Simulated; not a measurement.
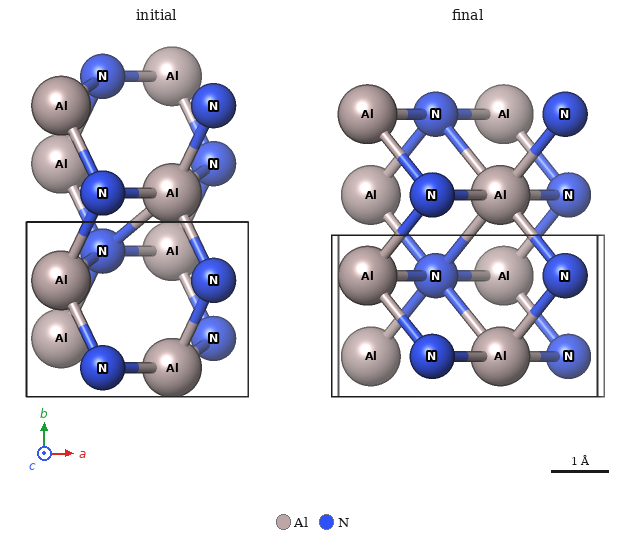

The structure of crystalline AlN (a generated structure, set up in Cc) (coarse preliminary run) before (left) and after (right) a relaxation, at one scale.

A ball-and-stick model of the conventional cell (2 times the calculation's cell), repeated 1 × 2 × 1 with one cell outlined, seen along the c axis. Lengths and directions refer to the drawn axes.

Level of theory: DFT PBE, scalar-relativistic, plane waves, PAW. Settings: plane-wave cutoff 420 eV; k-point mesh 8 × 8 × 4; occupations gaussian; smearing width 0.1 eV; no spin polarisation; cell and atoms relaxed; force threshold 0.04 eV/Å; at most 70 steps.

Question: Summarise the run.

Answer: The largest moves relative to the cell, 0.29 Å, are those of Al and N atoms. Largest moves by element: Al 0.29 Å, N 0.29 Å. The drawn cell changes as follows: a 4.186 → 4.985 Å (+19.1 %), b 3.115 → 2.879 Å (−7.6 %), c 4.741 → 4.985 Å (+5.1 %), β 109.2° → 109.5°; the volume changes by +15.5 %. Among the contacts that change: Al–N 2.602 → 2.035 Å, Al–N 1.871 → 2.035 Å. New near contacts form: Al–N (2.60 → 2.04 Å). Bond angles that change, for instance: N–Al–N 114.5° → 90.0°, Al–N–Al 114.5° → 90.0°, N–Al–N 156.7° → 180.0°. The space group (tolerance 0.01 Å) goes from Cc (No. 9) to Fm-3m (No. 225). After 7 accepted moves (9 points after the start) the energy has fallen by 705 meV per atom. Largest force component: 0.89 eV/Å at the start, 0.00016 eV/Å at the end. The pressure goes from 73.18 to 0.01 GPa. At 2 points the geometry stayed and the basis and grid were re-selected for the new cell (energy shift of 26.4 meV per atom at most each time).

The PBE cell relaxation behind this (4 atoms in its input) took 1.7 min of wall time on one thread of Intel Xeon at 2.5 GHz (Skylake/Cascade Lake), with a peak memory of 0.35 GiB. The command was `dft run input.yaml --threads 1 --pin off --max-ram 2560MiB --backend cpu --events-out ev --progress --plain --runs-dir out`. The host was shared, and the program was a development build.
